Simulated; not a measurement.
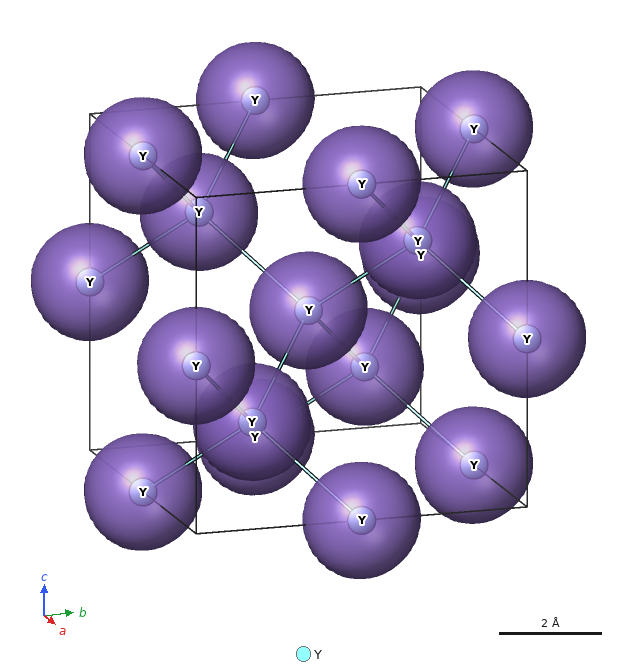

*Y. Isosurface of the valence charge density (pseudo) at 0.3 e/Å³ (purple), seen slightly off an axis. Sticks mark near contacts.*

Space group Fd-3m; set up as Y, diamond; a generated structure, not necessarily the stable one; a base cell at its own volume.

The calculation used DFT, PBEsol, plane waves (420 eV) with PAW, scalar-relativistic.

How is the density connected at this value?

Answer. At this value the density breaks into separate islands; it holds about 75 % of the electrons treated as valence (semicore included). It bridges none of the near contacts. It is pinched off along the shortest Y–Y (2.96 Å) contacts. On the grid the lowest density along these lines, outside the cores, is 0.17 e/Å³ (Y–Y, 2.96 Å).

Does the calculation make it a metal, or give it a gap?

Answer. It is gapless in this calculation (a metal or semimetal).

Cost: the PBEsol equation of state behind this (2 atoms in its input) took 2 s on 2 threads of Arm Neoverse V2. The host was shared, and the program was a development build.
